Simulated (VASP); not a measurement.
# NdN (Fm-3m) in VASP: notebook

The runs below take NdN through single point, with r2SCAN+U.

Program: VASP 6.6.1. These are calculated values, not measurements. Logs are shortened: lines on timing, memory, paths and dates and some standing lists are left out, and cuts for length are marked.

**1. The crystal as given**

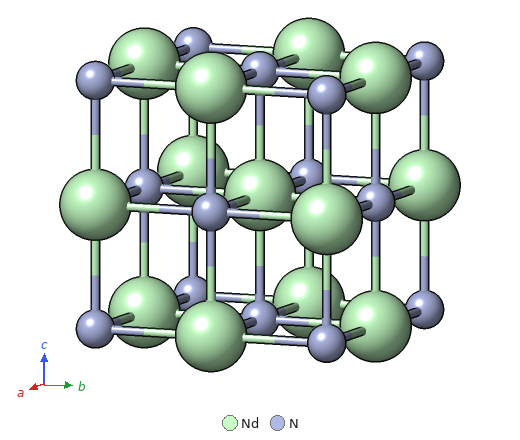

The structure, seen slightly off an axis (neodymium light green, nitrogen light blue).

The cell comes from a database or a generator and needn't be the stable form of this composition.

**2. Single point, r2SCAN+U, collinear spin, ferromagnetic start**

INCAR reads:

```
PREC = Accurate
ENCUT = 520
EDIFF = 1E-6
ISMEAR = 0
SIGMA = 0.05
LREAL = F
LASPH = T
NELM = 100
ALGO = Normal
ISIF = 2
LWAVE = F
LCHARG = F
ISPIN = 2
MAGMOM = 3 0
LORBIT = 11
LMAXMIX = 6
LDAU = T
LDAUTYPE = 2
LDAUL = 3 -1
LDAUU = 3 0
LDAUJ = 0 0
LDAUPRINT = 1
METAGGA = R2SCAN
LMIXTAU = T
```

KPOINTS reads:

```
regular mesh
0
Gamma
  6 6 6
```

POSCAR reads:

```
NdN
1.0
    0.0000000000      2.5660021500      2.5660021500
    2.5660021500      0.0000000000      2.5660021500
    2.5660021500      2.5660021500      0.0000000000
Nd N
1 1
Direct
    0.5000000000      0.5000000000      0.5000000000
    0.0000000000      0.0000000000      0.0000000000
```

Potentials or basis: VASP PAW PBE potentials, release 64 (Nd, N).

Launch:

```bash
> cat potpaw_PBE.64/Nd/POTCAR potpaw_PBE.64/N/POTCAR > POTCAR
> mpirun -np 1 vasp_std > vasp.out
```

OUTCAR:

```text
PREC = Accurate
   ENCUT = 520
   EDIFF = 1E-6
   ISMEAR = 0
   LREAL = F
   LASPH = T
   NELM = 100
   ISIF = 2
   ISPIN = 2
   LORBIT = 11
   METAGGA = R2SCAN

 ion  position               nearest neighbor table
   1  0.500  0.500  0.500-   2 2.57   2 2.57   2 2.57   2 2.57   2 2.57   2 2.57
   2  0.000  0.000  0.000-   1 2.57   1 2.57   1 2.57   1 2.57   1 2.57   1 2.57

  LATTYP: Found a face centered cubic cell.
 ALAT       =     5.1320043000

  Lattice vectors:

 A1 = (   0.0000000000,   2.5660021500,   2.5660021500)
 A2 = (   2.5660021500,   0.0000000000,   2.5660021500)
 A3 = (   2.5660021500,   2.5660021500,   0.0000000000)

Analysis of symmetry for initial positions (statically):
=====================================================================
 Subroutine PRICEL returns:
 Original cell was already a primitive cell.

 Routine SETGRP: Setting up the symmetry group for a
 face centered cubic supercell.

 Subroutine GETGRP returns: Found 48 space group operations
 (whereof 48 operations were pure point group operations)
 out of a pool of 48 trial point group operations.

The static configuration has the point symmetry O_h .

Analysis of symmetry for dynamics (positions and initial velocities):
=====================================================================
 Subroutine PRICEL returns:
 Original cell was already a primitive cell.

 Routine SETGRP: Setting up the symmetry group for a
 face centered cubic supercell.

 Subroutine GETGRP returns: Found 48 space group operations
 (whereof 48 operations were pure point group operations)
 out of a pool of 48 trial point group operations.

The dynamic configuration has the point symmetry O_h .

Analysis of structural, dynamic, and magnetic symmetry:
=====================================================================
 Subroutine PRICEL returns:
 Original cell was already a primitive cell.

 Routine SETGRP: Setting up the symmetry group for a
 face centered cubic supercell.

 Subroutine GETGRP returns: Found 48 space group operations
 (whereof 48 operations were pure point group operations)
 out of a pool of 48 trial point group operations.

The overall configuration has the point symmetry O_h .

 Subroutine INISYM returns: Found 48 space group operations
 (whereof 48 operations are pure point group operations),
 and found     1 'primitive' translations

----------------------------------------------------------------------------------------

[... 191 lines left out ...]
 cond. band min:       5.1763296482   @ k =   0.5000   0.5000   0.0000
 fundamental gap:      0.0804254536
 Fermi energy:         5.1436016142

 spin component 1

 k-point     1 :       0.0000    0.0000    0.0000
  band No.  band energies     occupation
      1     -32.6225      1.00000
      2     -12.6610      1.00000
      3     -12.6560      1.00000
      4     -12.6560      1.00000
      5      -7.9541      1.00000
      6       2.8648      1.00000
      7       2.8718      1.00000
      8       2.8718      1.00000
      9       4.5781      1.00000
     10       4.5781      1.00000
     11       4.5781      1.00000
     12       8.0416      0.00000
[... 258 lines left out ...]
      1     -32.4087      1.00000
      2     -13.6654      1.00000
      3     -13.3053      1.00000
      4     -13.2827      1.00000
      5      -7.4238      1.00000
      6       2.3117      1.00000
      7       2.6177      1.00000
      8       2.6627      1.00000
      9       3.9936      1.00000
     10       4.2963      1.00000
     11       4.3744      1.00000
     12       6.9519      0.00000
     13       7.7619      0.00000
     14       8.0327      0.00000
     15       8.6187      0.00000
 Fermi energy:         5.1436016142

 spin component 2

 k-point     1 :       0.0000    0.0000    0.0000
  band No.  band energies     occupation
      1     -31.1541      1.00000
      2     -11.5627      1.00000
      3     -11.5627      1.00000
      4     -11.5622      1.00000
      5      -8.0368      1.00000
      6       4.6138      1.00000
      7       4.6139      1.00000
      8       4.6139      1.00000
      9       8.6393      0.00000
     10       8.6395      0.00000
     11       8.6395      0.00000
     12       8.6838      0.00000
[... 259 lines left out ...]
      2     -12.6771      1.00000
      3     -12.3262      1.00000
      4     -12.2829      1.00000
      5      -7.4739      1.00000
      6       3.4229      1.00000
      7       4.3581      1.00000
      8       4.5013      1.00000
      9       7.2980      0.00000
     10       9.0153      0.00000
     11       9.4138      0.00000
     12       9.4409      0.00000
     13       9.6449      0.00000
     14      10.0934      0.00000
     15      10.5678      0.00000

------------------------ aborting loop because EDIFF is reached ----------------------------------------

  FORCE on cell =-STRESS in cart. coord.  units (eV):
  Direction    XX          YY          ZZ          XY          YZ          ZX
  --------------------------------------------------------------------------------------
  -------------------------------------------------------------------------------------
  Total        0.0191154      0.0191154      0.0191154      0.0000000      0.0000000      0.0000000
  in kB        0.9063445      0.9063445      0.9063445      0.0000000      0.0000000      0.0000000
  external PRESSURE =       0.9063445 kB  Pullay stress =       0.0000000 kB

 VOLUME and BASIS-vectors are now :
 -----------------------------------------------------------------------------
  energy-cutoff  :      520.00
  volume of cell :       33.79
      direct lattice vectors                 reciprocal lattice vectors
     0.000000000  2.566002150  2.566002150    -0.194855643  0.194855643  0.194855643
     2.566002150  0.000000000  2.566002150     0.194855643 -0.194855643  0.194855643
     2.566002150  2.566002150  0.000000000     0.194855643  0.194855643 -0.194855643

 POSITION                                       TOTAL-FORCE (eV/Angst)
 -----------------------------------------------------------------------------------
      2.56600      2.56600      2.56600         0.000000      0.000000      0.000000
      0.00000      0.00000      0.00000        -0.000000     -0.000000     -0.000000
 -----------------------------------------------------------------------------------
    total drift:                                0.000000      0.000000      0.000000

  FREE ENERGIE OF THE ION-ELECTRON SYSTEM (eV)
  ---------------------------------------------------
  free  energy   TOTEN  =       -45.1898174111 eV

  energy  without entropy=      -45.1895320770  energy(sigma->0) =      -45.18967474

 total charge

# of ion       s       p       d       f       tot
--------------------------------------------------
    1        2.003   5.368   0.535   3.042  10.949
    2        1.259   2.394   0.000   0.000   3.653
--------------------------------------------------
tot          3.263   7.762   0.535   3.042  14.602

 magnetization (x)

# of ion       s       p       d       f       tot
--------------------------------------------------
    1       -0.023  -0.238   0.048   2.931   2.718
    2       -0.008  -0.084   0.000   0.000  -0.091
--------------------------------------------------
tot         -0.031  -0.321   0.048   2.931   2.627
```

OSZICAR:

```text
N       E                     dE             d eps       ncg     rms          rms(c)
DAV:   1     0.109792930633E+03    0.10979E+03   -0.78088E+03  1078   0.331E+03
DAV:   2    -0.385742470414E+02   -0.14837E+03   -0.14073E+03  1645   0.425E+02
[... 24 lines left out ...]
DAV:  27    -0.452957673545E+02   -0.10596E+00   -0.17581E-04  1683   0.247E-01    0.227E+00
DAV:  28    -0.451898039961E+02    0.10596E+00   -0.47890E+00  1439   0.882E-01    0.816E-02
DAV:  29    -0.451898264076E+02   -0.22412E-04   -0.14300E-05  1542   0.910E-02    0.496E-02
DAV:  30    -0.451898217578E+02    0.46498E-05   -0.75653E-06  1423   0.110E-01    0.376E-02
DAV:  31    -0.451898184830E+02    0.32748E-05   -0.78054E-06  1504   0.970E-02    0.452E-02
DAV:  32    -0.451898173252E+02    0.11578E-05   -0.23863E-06  1248   0.506E-02    0.258E-02
DAV:  33    -0.451898174111E+02   -0.85851E-07   -0.53836E-07   671   0.113E-02
   1 F= -.45189817E+02 E0= -.45189675E+02  d E =-.285334E-03  mag=     3.0000
```

stdout:

```text
POSCAR found type information on POSCAR NdN
 POSCAR found :  2 types and       2 ions
 scaLAPACK will be used
 -----------------------------------------------------------------------------
|                                                                             |
|                                                                             |
|     You enforced a specific xc type in the INCAR file but a different       |
|     I HOPE YOU KNOW WHAT YOU ARE DOING!                                     |
|                                                                             |
 -----------------------------------------------------------------------------

 LDA part: xc-table for (None), standard interpolation
 POSCAR, INCAR and KPOINTS ok, starting setup
 FFT: planning ... GRIDC
 FFT: planning ... GRID_SOFT
 FFT: planning ... GRID
 WAVECAR not read
 entering main loop
```

Run time: 5.9 min. Hardware: 1 thread of Intel Xeon Platinum 8375C at 2.90GHz (Ice Lake), shared host; peak memory 0.21 GiB.

What came out:

```
Free energy                                           : -45.1898 eV
Pressure                                              : 0.1 GPa
Band gap on the k mesh                                : 0.08 eV, direct
Net moment                                            : 3.00 μB per cell
Site moments                                          : Nd +2.72; N -0.09 μB
Valence electrons inside the program's atomic spheres : Nd 10.95; N 3.65
```

Eigenvalues of the final occupation matrices:
```csv
site,spin,trace,eigenvalues
site 1 f,1,2.99,0.00 0.02 0.02 0.02 0.97 0.97 0.97
site 1 f,2,0.06,0.00 0.00 0.00 0.00 0.01 0.01 0.01
```

Caveat: the magnetic or orbital state may not be the lowest; the PAW data sets were made with another functional, which shifts forces and pressure a little; spin-orbit coupling is left out, which moves the levels of the heavy elements.

**3. Single point, r2SCAN+U, collinear spin, ferromagnetic start**

INCAR reads:

```
PREC     = Accurate       # precision mode
ENCUT    = 520            # plane-wave cutoff, eV
EDIFF    = 1E-6           # SCF threshold, eV
ISMEAR   = 0              # smearing method
SIGMA    = 0.05           # smearing width, eV
LREAL    = False          # projectors in reciprocal space
LASPH    = True           # aspherical terms in the spheres
NELM     = 120            # most SCF steps
ALGO     = Normal         # electronic algorithm
ISIF     = 2              # what is computed and relaxed
LWAVE    = False          # write WAVECAR
LCHARG   = False          # write CHGCAR
ISPIN    = 2              # spin polarisation
MAGMOM   = 3 0            # initial moments
LORBIT   = 11             # projections on sites
NUPDOWN  = 1              # fixed moment
LMAXMIX  = 6              # l up to which the mixer works
LDAU     = True           # DFT+U
LDAUTYPE = 2            
LDAUL    = 3 -1           # shell
LDAUU    = 3 0            # U, eV
LDAUJ    = 0 0          
LDAUPRINT= 1            
METAGGA  = R2SCAN         # meta-GGA
LMIXTAU  = True
```

KPOINTS reads:

```
Automatic mesh
0
Gamma
  6 6 6
```

POSCAR is that of step 2.

Potentials or basis: VASP PAW PBE potentials, release 64 (Nd, N).

Launch:

```bash
> cat potpaw_PBE.64/Nd/POTCAR potpaw_PBE.64/N/POTCAR > POTCAR
> mpirun -np 1 vasp_std > vasp.out
```

Wall time 4.4 min (1 thread of Intel Xeon Platinum 8375C at 2.90GHz (Ice Lake), shared host); peak memory 0.2 GiB.

Results (log left out):

* Free energy: -42.5620 eV
* Pressure: -1.9 GPa
* Net moment: 1.00 μB per cell
* Site moments: Nd +1.00; N -0.15 μB
* Valence electrons inside the program's atomic spheres: Nd 10.94; N 3.64

Eigenvalues of the final occupation matrices:
```
    site  spin  trace                         eigenvalues
site 1 f     1   2.09  0.00 0.02 0.02 0.02 0.68 0.68 0.68
site 1 f     2   1.03  0.00 0.00 0.00 0.02 0.02 0.02 0.96
```

Caveat: the magnetic or orbital state may not be the lowest; the moment is held away from its start; the PAW data sets were made with another functional, which shifts forces and pressure a little; spin-orbit coupling is left out, which moves the levels of the heavy elements; the total moment is fixed, so each spin has its own Fermi level.
